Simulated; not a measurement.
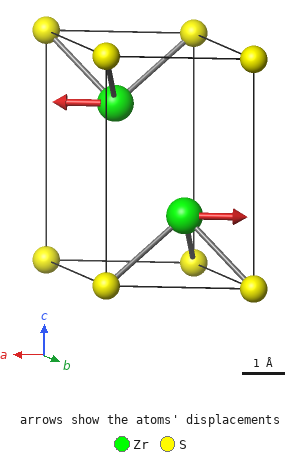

The lowest optical mode of solid Zr2S (a generated structure), space group P-3m1 (No. 164), at the zone centre. The red arrows are the displacements of the atoms (eigenvector over the root of the mass), of arbitrary overall length and sign. The picture is a ball-and-stick view of the cell of the calculation, seen from a free direction.

Theory: DFT PBE, scalar-relativistic, plane waves, PAW.

Input
```yaml
crystal:
  lattice:
    - [3.5489765039, 0.0, 0.0]
    - [-1.774488252, 3.0735038098, 0.0]
    - [0.0, 0.0, 5.5957028047]
  atoms:
    - { symbol: Zr, position: [0.3333333333, 0.6666666667, 0.2762066437] }
    - { symbol: Zr, position: [0.6666666667, 0.3333333333, 0.7237933563] }
    - { symbol: S, position: [0.0, 0.0, 0.0] }
basis:
  ecutwfc: 420
kpoints:
  mp_grid: { grid: [18, 18, 8] }
hamiltonian:
  xc: pbe
scf:
  occupations: { method: fermi_dirac, width: 0.15 }
output:
  eigenvalues: true
phonons:
  method: dfpt
  eigenvectors: true
  qmesh: [2, 2, 1]
  temperatures: { t_max: 1000, t_step: 100 }
  qpath:
    path:
      - [[0.0, 0.0, 0.0], [0.5, 0.0, 0.0], [0.33333333, 0.33333333, 0.0], [0.0, 0.0, 0.0], [0.0, 0.0, 0.5], [0.5, 0.0, 0.5], [0.33333333, 0.33333333, 0.5], [0.0, 0.0, 0.5]]
      - [[0.5, 0.0, 0.5], [0.5, 0.0, 0.0]]
      - [[0.33333333, 0.33333333, 0.5], [0.33333333, 0.33333333, 0.0]]
    npoints: 8
```

Run as
```bash
dft run input.yaml --threads 1 --pin off --max-ram 2560MiB --backend cpu --events-out ev --progress --plain --runs-dir out
```

The frequencies depend somewhat on the k-mesh and the smearing.

Is this crystal at a minimum with respect to the drawn distortion?

Yes: this softest mode has a real frequency, and so have all others here. That speaks for this wave vector alone: the rest of the zone isn't judged here. This is the E_g mode (doubly degenerate; one member of the set is drawn) at 124 cm⁻¹, the lowest optical level, Raman-active by symmetry. The S atoms stay at rest; atoms of one kind move against one another, with no net shift of their sublattice.

Limits of the set-up: without a dispersion correction the spacing of layers or molecules that only dispersion holds together is unreliable.

Timing: a run of the PBE phonon calculation behind this took 27 min of wall time on one thread of Arm Neoverse V2, with a peak memory of 1.8 GiB. The host was shared with other jobs. The program was a development build.
